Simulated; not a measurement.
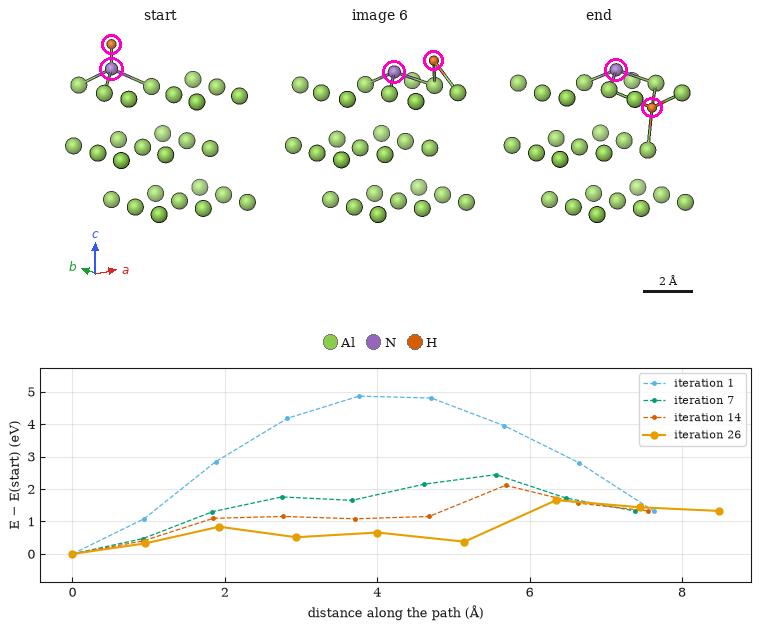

NEB run on NH on Al(111) (29 atoms in the cell). Images are numbered from 0 (start) to 8 (end). The plot follows the band through its iterations. The picture is a ball-and-stick view of the simulation cell, with the vacuum cut short (origin moved), seen slightly off an axis. The atoms that move most are ringed. Bonds to atoms that aren't drawn are left out.

Level of theory: DFT PBE, scalar-relativistic, plane waves, PAW. Set-up: plane-wave cutoff 420 eV; k-point mesh 2 × 2 × 1; Fermi-Dirac smearing 0.15 eV; 9 atoms held fixed; 7 movable images; climbing image; force threshold 0.05 eV/Å; iteration limit 26; optimiser FIRE; starting path by image-dependent pair potential.

> Judge this run.

The result isn't final. The band hadn't converged when the run stopped after 26 iterations. The barrier read from it is provisional: over the last two iterations the highest image moved from 1.70 eV to 1.66 eV. The first iteration put the highest image at 4.86 eV. The highest point, image 6, lies 1.66 eV above the start and 0.33 eV above the end; the end is at +1.33 eV relative to the start. The profile has 3 maxima (images 2, 4, 6) with a dip at image 3, 5 (+0.51 eV, +0.38 eV), which on an unconverged band is provisional.

The run took 26 min on 2 threads of Arm Neoverse V2, with other jobs on the host, peak memory 2.5 GiB.
